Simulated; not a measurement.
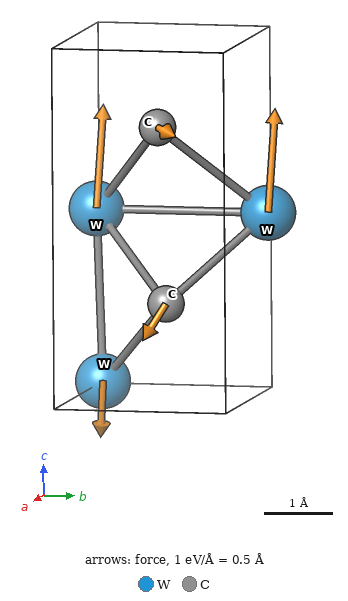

Starting geometry of crystalline WC (a generated structure, set up in P1) (coarse preliminary run) with the computed forces as orange arrows. Style: ball-and-stick. Shown: the cell of the calculation, slightly off an axis.

Theory: DFT PBE, scalar-relativistic, plane waves, PAW. (plane-wave cutoff 420 eV; k-point mesh 8 × 8 × 4; occupations gaussian; smearing width 0.2 eV; no spin polarisation; cell and atoms relaxed; force threshold 0.025 eV/Å; at most 60 steps)

What follows when this structure is relaxed?

Answer. It isn't relaxed: the largest force vector, on a W atom, is 3.15 eV/Å. The final displacements have little in common with the starting forces (cosine between the two patterns 0.13). The atom that moves furthest relative to the cell is a C atom (0.86 Å roughly along +b). By element the largest moves are C 0.86 Å, W 0.72 Å. The volume changes by +4.5 %, with a 2.782 → 2.844 Å (+2.2 %), b 2.650 → 2.923 Å (+10.3 %), c 5.465 → 5.065 Å (−7.3 %), α 89.2° → 90.0°, β 88.5° → 90.0°, γ 89.5° → 90.0°. Some distances before and after: C–W 2.282 → 3.663 Å, C–W 2.315 → 3.663 Å, C–W 2.444 → 3.663 Å, C–W 2.468 → 3.663 Å. New near contacts form: W–W (3.67 → 2.92 Å), W–W (3.81 → 2.92 Å). Near contacts open: C–W (2.28 → 3.66 Å), C–W (2.31 → 3.66 Å). Bond angles that change, for instance: W–C–W 175.5° → 135.0°, W–C–W 173.2° → 135.0°, W–C–W 171.9° → 135.0°. The space group (tolerance 0.01 Å) goes from P1 (No. 1) to P-6m2 (No. 187). After 15 accepted moves (17 points after the start) the energy has fallen by 4.044 eV per cell of the calculation. Largest force component: 3.1 eV/Å at the start, 0.0049 eV/Å at the end. The pressure goes from 11.01 to −0.01 GPa. The SCF was repeated twice at an unchanged geometry on a basis and grid sized afresh for the cell, which shifted the energy by 12.9 meV per cell of the calculation at most. The run took 2.2 min on 1 thread of Intel(R) Xeon(R) Platinum 8488C (Sapphire Rapids), on a shared host, peak memory 0.49 GiB.
